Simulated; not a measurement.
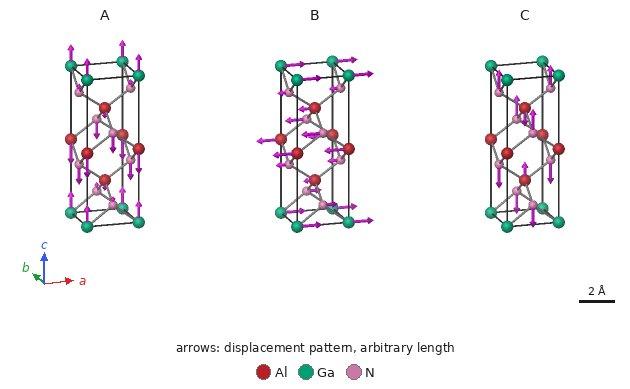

Modes of crystalline Al3GaN4 (a generated structure), space group P-4m2 (No. 115), at the zone centre (one member of each degenerate set). Displacements are drawn as purple arrows; their common scale and sign are arbitrary. The picture is a ball-and-stick view of the cell of the calculation, seen slightly off an axis.

Method: DFT PBE, scalar-relativistic, plane waves, PAW.

Frequencies are those without the non-analytic (LO–TO) term.

> Give the symmetry species and the selection rules of each.

A is B₂, infrared- and Raman-active by symmetry (271 cm⁻¹). B is E, infrared- and Raman-active by symmetry (181 cm⁻¹). C is A₁, Raman-active by symmetry (797 cm⁻¹).

Run time: the PBE phonon run behind this took 1.9 min of wall time on 4 threads of AMD EPYC 9R45 (Zen 5), with a peak memory of 1.7 GiB. The host was shared with other jobs. The program was a development build.
